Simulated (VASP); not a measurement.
CdO

```
Cd O
1.0
     2.46020    2.43910   -0.02620
    -0.05290    2.46580    2.55530
     2.48880   -0.05490    2.55730
Cd O
1 1
Direct
  0.00450 0.99070 0.99850
  0.29040 0.25210 0.20680
```

Space group P1; started from the zincblende prototype, which need not be the ambient phase; changed on purpose from its base cell (strained and displaced); not relaxed (largest force 1.0 eV/Å); computed pressure about 4 GPa in this cell.

All numbers below come from VASP 6.6.1, DFT, PBEsol, plane waves, PAW.

What can the converged valence pseudo-density and electron localisation function tell about the bonding?

Answer. Cd–O (2.07 Å): ρ at the midpoint is about 0.61 e/Å³; the ELF peaks at about 0.85 in the valence shell of O, 0.6 Å from its nucleus, and drops to about 0.15 between the two atoms (no localised pair shows between them).
Cd–O (2.16 Å): the density is about 0.51 e/Å³ at the midpoint; the ELF peaks at about 0.85 in the valence shell of O, 0.6 Å from its nucleus, and drops to about 0.15 between the two atoms: no localised pair shows between them.

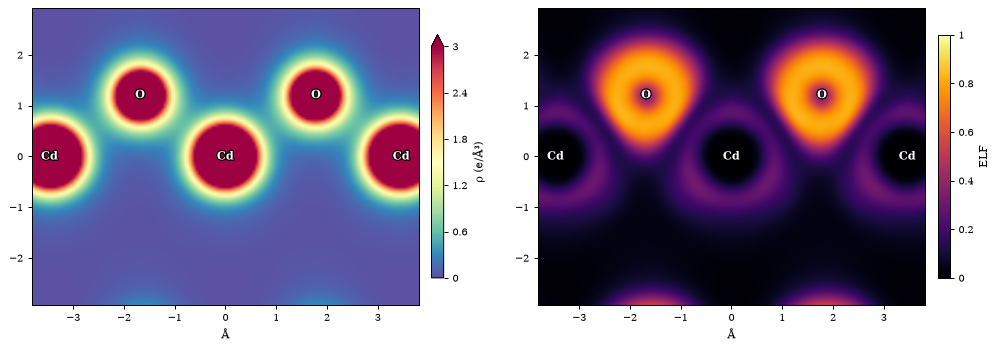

Computed valence pseudo-density and electron localisation function on the (011̄) plane of the conventional cell, in this order. 

Core electrons are frozen (PAW), and the valence fields are smoothed inside the atomic spheres.

The PBEsol single point behind this (2 atoms in its input) took 91 s of wall time on one MPI rank of Intel Xeon Platinum 8488C. Command: `mpirun -np 1 vasp_std`. The host was shared with other jobs, which can slow a run.
